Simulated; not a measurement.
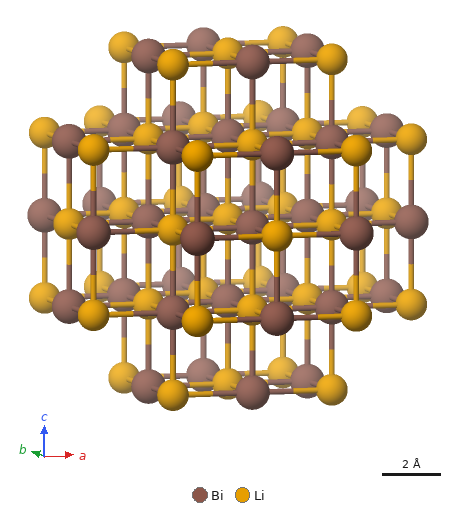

Solid LiBi (a generated structure, set up in Fm-3m), before the relaxation. A ball-and-stick model of the conventional cell (4 times the calculation's cell), seen slightly off an axis. Lengths and directions refer to the drawn axes.

Theory: DFT, PAW plane waves, PBEsol.

Input
```yaml
crystal:
  lattice:
    - [0.0, 2.90051, 2.90051]
    - [2.90051, 0.0, 2.90051]
    - [2.90051, 2.90051, 0.0]
  atoms:
    - { symbol: Bi, position: [0.0, 0.0, 0.0] }
    - { symbol: Li, position: [0.5, 0.5, 0.5] }
  symmetry: { tolerance: 0.0003 }
kpoints:
  mp_grid: { grid: [5, 5, 5], shift: [0, 0, 0] }
magnetization:
  spin_polarized: false
scf:
  occupations: { method: fermi_dirac }
hamiltonian:
  pseudopotentials: { kind: paw }
  xc: pbesol
basis:
  ecutwfc: 420
output:
  forces: true
  stress: true
  eigenvalues: true
relax:
  max_steps: 40
  cell: {}
```

Launched with:
```bash
dft run input.yaml --threads 1 --pin off --max-ram 2560MiB --backend cpu --events-out ev --progress --plain --runs-dir out
```

### What does the optimiser find from here?

The energy falls by 4.5 meV per atom in 2 accepted moves (3 points after the start). All forces vanish by symmetry, so only the cell relaxes. The pressure goes from −1.30 to −0.02 GPa. At 1 point the geometry stayed and the basis and grid were re-selected for the new cell (energy shift of 0.1 meV per atom at most each time). The atoms keep their places relative to the cell (all moves are under 0.005 Å). Cell: a = b = c 5.801 → 5.716 Å (−1.5 %). Volume −4.3 %. Some distances before and after: Bi1–Li2 2.901 → 2.858 Å. The space group stays Fm-3m (No. 225). Cost: 3 s on 1 thread of Arm Neoverse V1, on a shared host, peak memory 0.29 GiB.

The structure at the end:

```xyz
2
Lattice="0.0000 2.8580 2.8580 2.8580 0.0000 2.8580 2.8580 2.8580 0.0000" Properties=species:S:1:pos:R:3 pbc="T T T"
Bi    2.8580    2.8580    5.7160
Li    2.8580    2.8580    2.8580
```

After the run, drawn alike:

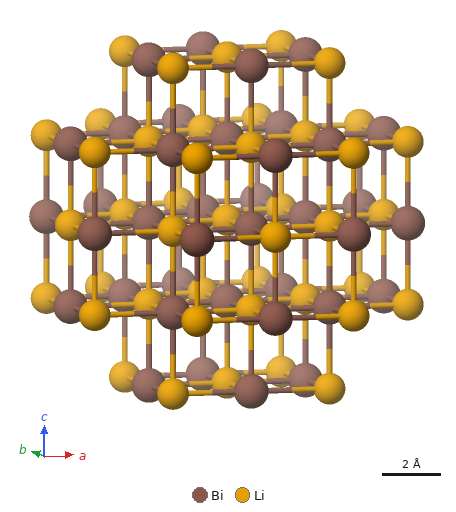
